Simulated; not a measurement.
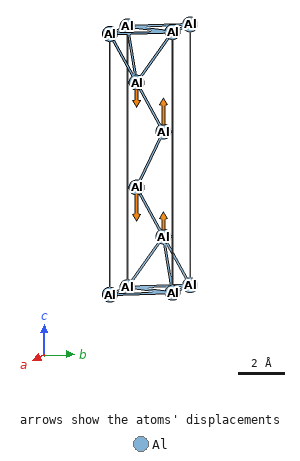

One vibrational mode of crystalline Al (a generated structure) at the zone centre. The orange arrows give the relative displacements of the atoms. Style: ball-and-stick. Shown: the cell of the calculation, slightly off an axis.

The calculation used an electronic-structure code, DFT PBE, scalar-relativistic, plane waves, PAW. (plane-wave cutoff 420 eV; k-point mesh 18 × 18 × 4; occupations fermi dirac; smearing width 0.15 eV; no spin polarisation)

The frequencies depend somewhat on the k-mesh and the smearing.

Describe the mode and give its frequency.

This is the A₁g mode at 300 cm⁻¹, optical level 7 of 8, counted from below, Raman-active by symmetry. All motion is along c; atoms of one kind move against one another, with no net shift of their sublattice.

Time and hardware: the PBE phonon run behind this took 3.8 min of wall time on one thread of Arm Neoverse V1, with a peak memory of 1.4 GiB. The host was shared, and the program was a development build.
